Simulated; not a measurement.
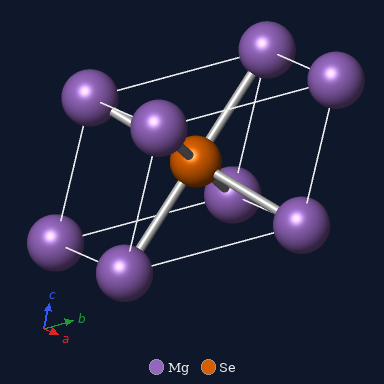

A ball-and-stick picture of a crystal structure, seen slightly off an axis. The edges of the simulation cell are marked.

```xyz
2
Lattice="0.0000 2.7142 2.7142 2.7142 0.0000 2.7142 2.7142 2.7142 0.0000" Properties=species:S:1:pos:R:3 pbc="T T T"
Mg    0.0000    0.0000    0.0000
Se    2.7142    2.7142    2.7142
```

Method used: DFT, PAW plane waves, PBEsol. It ran with plane waves up to 420 eV, an 8×8×8 mesh of k-points, Methfessel-Paxton smearing of 0.014 eV, no spin polarisation.

List the Bader charges.

Answer. Mg +1.64 e; Se -1.64 e.

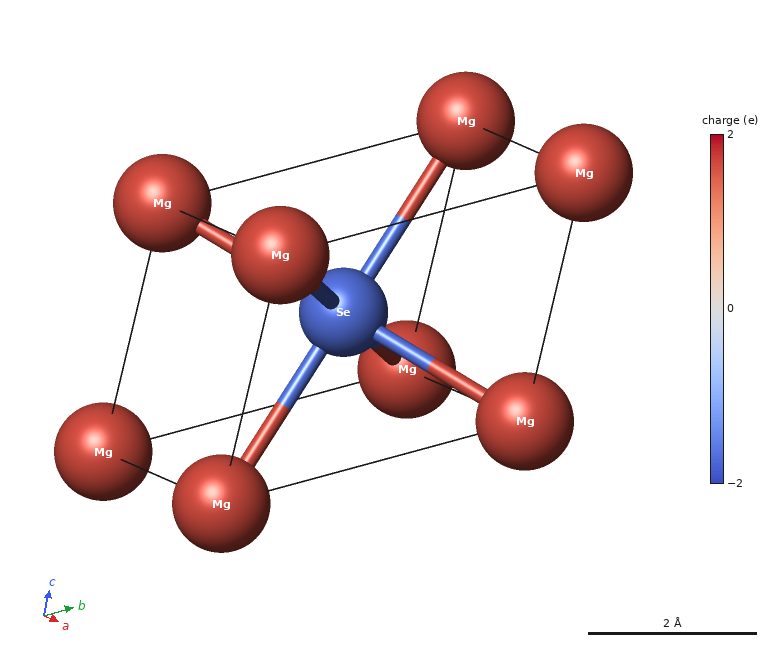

The atoms coloured by those charges.

Note that this is a generated cell, made by putting these elements into a known structure type (the compound may or may not exist in this form), and that it hasn't been relaxed. It was run through an electronic-structure code as a DFT input.

Time and hardware: the run behind this (2 atoms in its input) took 9.9 s of wall time on one thread (processor not recorded). The program was a development build.
